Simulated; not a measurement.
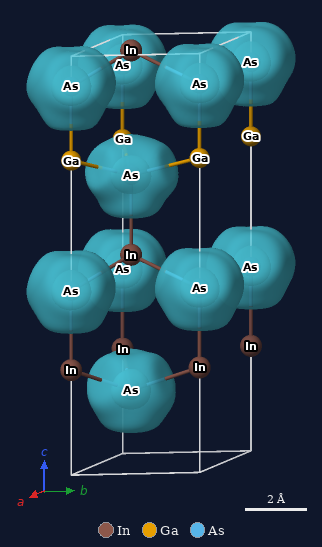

Figure 1: In$_{3}$GaAs$_{4}$. Isosurface of the electron localisation function at 0.55 (cyan), seen slightly off an axis. Only the valence region is drawn (cores and ρ < 0.01 e/Å³ removed). Sticks mark near contacts.

Space group P3m1; a structure generated by program, which may or may not match a known phase; computed pressure about −2 GPa in this cell.

All numbers below come from DFT r2SCAN, scalar-relativistic, plane waves, PAW.

Core electrons are frozen (PAW), and the valence fields are smoothed inside the atomic spheres.

```
In Ga As
1.0
     4.28798    0.00000    0.00000
    -2.14399    3.71350    0.00000
     0.00000    0.00000   14.13596
In Ga As
3 1 4
Direct
  0.00000 0.00000 0.25053
  0.66667 0.33333 0.99451
  0.66667 0.33333 0.50671
  0.00000 0.00000 0.75074
  0.00000 0.00000 0.43981
  0.00000 0.00000 0.92785
  0.66667 0.33333 0.18382
  0.66667 0.33333 0.69703
```

Question: Describe the localisation domains.

Answer: The surface consists of four regions on As in which the atom's valence shell and bonds are merged, counted in one cell of 8 atoms. Regions shared between cells count once.

Values along the shortest contacts:
Ga–As (2.50 Å): the ELF peaks at about 0.80 between the atoms. In–As (2.65 Å): the ELF peaks at about 0.75 between the atoms.

Timing: the r2SCAN single point behind this (8 atoms in its input) took 97 s of wall time on 4 threads of Intel Xeon 6975P-C (Granite Rapids), with a peak memory of 2.5 GiB. The command was `dft run input.yaml --threads 4 --pin off --max-ram 8192MiB --backend cpu --events-out ev --progress --plain --runs-dir out`. The host was shared with other jobs. The program was a development build.
